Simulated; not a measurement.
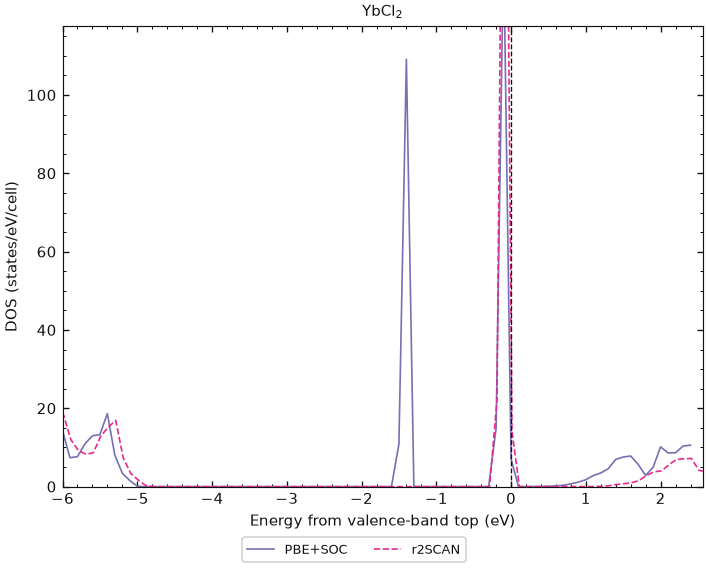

Total densities of states of YbCl₂, space group Pnnm (No. 58), 6 atoms in the cell, by two methods on the same cell. Each is counted from its own valence-band top.

> How do the methods compare?

PBE+SOC gives a gap of 0.20 eV and r2SCAN gives a gap of 1.02 eV.

Settings. PBE+SOC: DFT PBE, spin-orbit coupling, plane waves, PAW, 4×4×8 k mesh, 420 eV cutoff, Gaussian smearing of 0.02 eV. r2SCAN: DFT r2SCAN, scalar-relativistic, plane waves, PAW, no spin polarisation, 4×4×8 k mesh, 500 eV cutoff, Gaussian smearing of 0.02 eV.

The structure is an invented one, so it need not be a known or stable phase.

Timing: of two timed runs behind this (inputs of 6 atoms), the shorter needed 60 s of wall time and the longer 3.2 min, on 4 threads of Arm Neoverse V1. The hosts were shared, and the program was a development build.
